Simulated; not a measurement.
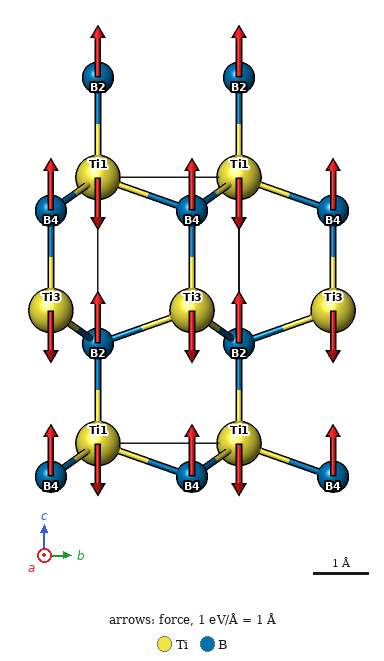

Starting geometry of a crystal of TiB (a generated structure, set up in P6_3mc) (coarse preliminary run) with the computed forces as red arrows. Style: ball-and-stick. Shown: the cell of the calculation, along the a axis.

These are results of DFT PBEsol, scalar-relativistic, plane waves, PAW, not measurements. (plane-wave cutoff 420 eV; k-point mesh 6 × 6 × 4; occupations gaussian; smearing width 0.1 eV; no spin polarisation; cell and atoms relaxed; force threshold 0.05 eV/Å; at most 80 steps)

### What follows when this structure is relaxed?

It isn't relaxed: the largest force vector, on Ti atoms, is 0.97 eV/Å. The atoms end up moving mostly along the starting forces (cosine between the two patterns 1.00). Over 10 accepted moves (12 points after the start) the energy falls by 7.040 eV per cell of the calculation. The largest force component goes from 0.97 to 0.00034 eV/Å. The pressure goes from 114.23 to −0.26 GPa. The SCF was repeated twice at an unchanged geometry on a basis and grid sized afresh for the cell, which shifted the energy by 0.399 eV per cell of the calculation at most. The largest moves relative to the cell, 0.28 Å, are those of Ti1, B2, Ti3 and B4. Ti3 goes along −c. Largest moves by element: Ti 0.28 Å, B 0.28 Å. The drawn cell changes as follows: a = b 2.971 → 3.831 Å (+28.9 %), c 4.852 → 4.415 Å (−9.0 %); the volume changes by +51.3 %. Near-neighbour distances that change, for instance: Ti1–Ti1 2.971 → 3.831 Å, Ti1–B2 3.033 → 2.207 Å, B2–Ti3 1.820 → 2.212 Å, Ti1–Ti3 2.971 → 3.125 Å. New near contacts form: Ti1–B2 (3.03 → 2.21 Å), Ti3–B4 (3.03 → 2.21 Å). Among the angles between lasting bonds that change: Ti1–B4–Ti3 109.5° → 90.0°, B2–Ti1–B4 109.5° → 90.0°, B4–Ti1–B4 109.5° → 120.0°. The space group (tolerance 0.01 Å) goes from P6_3mc (No. 186) to P6_3/mmc (No. 194). Cost: 28 s on 1 thread of Arm Neoverse V2, with other jobs on the host, peak memory 0.33 GiB.
